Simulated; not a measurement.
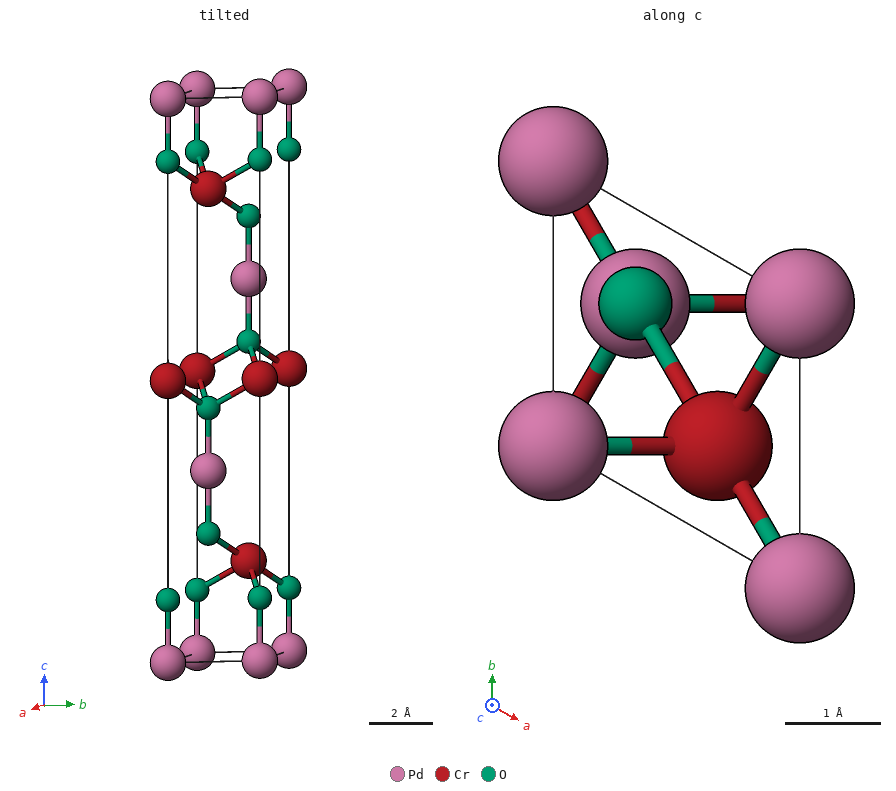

The figure gives a ball-and-stick picture of the atoms, viewed slightly off an axis and along the c axis. One conventional unit cell is outlined, and atoms on its boundary appear in each equivalent place. Cell: a = 3.00 Å, b = 3.00 Å, c = 18.11 Å, α = 90.00°, β = 90.00°, γ = 120.00°.

It derives from a structure type filled with these elements by a generator (whether the compound takes this form wasn't checked). Earlier steps of the study, as a rule a relaxation of our own, may have changed the cell and positions, so they can lie some per cent off the listed ones. An electronic-structure calculation with the program was run on it.

Explain the picture.

The structure is one of CrPdO₂. The structure has R-3m (No. 166) symmetry and a rhombohedral (trigonal R) lattice. Its structure type: delafossite (3R) type. Content of the cell: 3 Cr, 3 Pd, 6 O (Z = 3). Pd is coordinated by two O in a linear arrangement at about 2.0 Å. Cr bonds to six O in a distorted octahedral arrangement at about 2.0 Å. O sits among three Cr and one Pd in a distorted tetrahedral arrangement (about 2.0 Å to Cr, 2.0 Å to Pd). Not all metal-metal contacts are counted. The bonds build a three-dimensional framework.

Computational set-up: DFT PBE+U, scalar-relativistic, plane waves, PAW, E_cut = 420 eV, k-points about 0.35 Å⁻¹ apart, Gaussian smearing of 0.05 eV, U_eff = 3.70 eV on Cr d, collinear spins.

Which atoms carry magnetic moments in this run, and how do they order?

The state reached is antiferromagnetic. Sizes: Cr 2.5 μB; net moment 0.0 μB in the run's cell of 8 atoms.

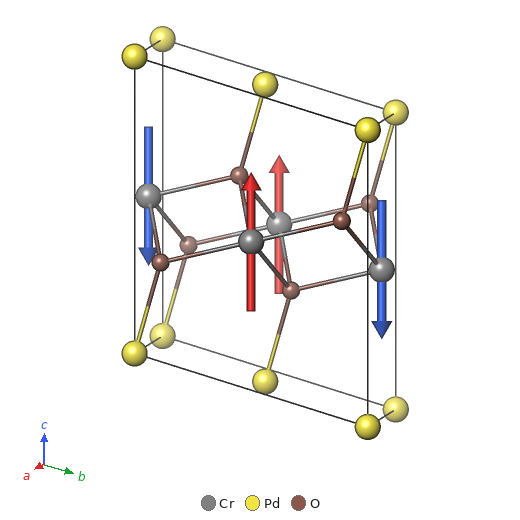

Site moments above 0.25 μB as arrows, small induced ones on non-metal atoms left out (red along the largest or up, blue against, purple across). The run's cell of 8 atoms is drawn in a reduced setting, so axes and origin can differ from the first picture.

Metal or not?

A metal: bands cross the Fermi level.

Are forces and stress small enough to call this relaxed?

No. The largest force is 0.13 eV/Å, on O. The pressure is -0.1 GPa, close to zero. The stress isn't hydrostatic: its largest component is 0.9 GPa in size.

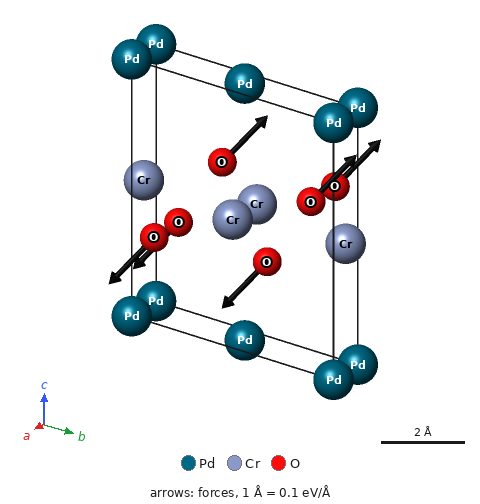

The forces as arrows. The run's cell of 8 atoms is drawn in a reduced setting, so axes and origin can differ from the first picture.

Time and hardware: the PBE+U single point behind this (8 atoms in its input) needed 1.8 min (wall time) on 2 threads of Arm Neoverse V2, with a peak memory of 2.4 GiB. The command was `dft run input.yaml --threads 2 --pin off --max-ram 2662MiB --backend cpu --events-out ev --progress --plain --runs-dir out`. The host was shared, and the program was a development build.
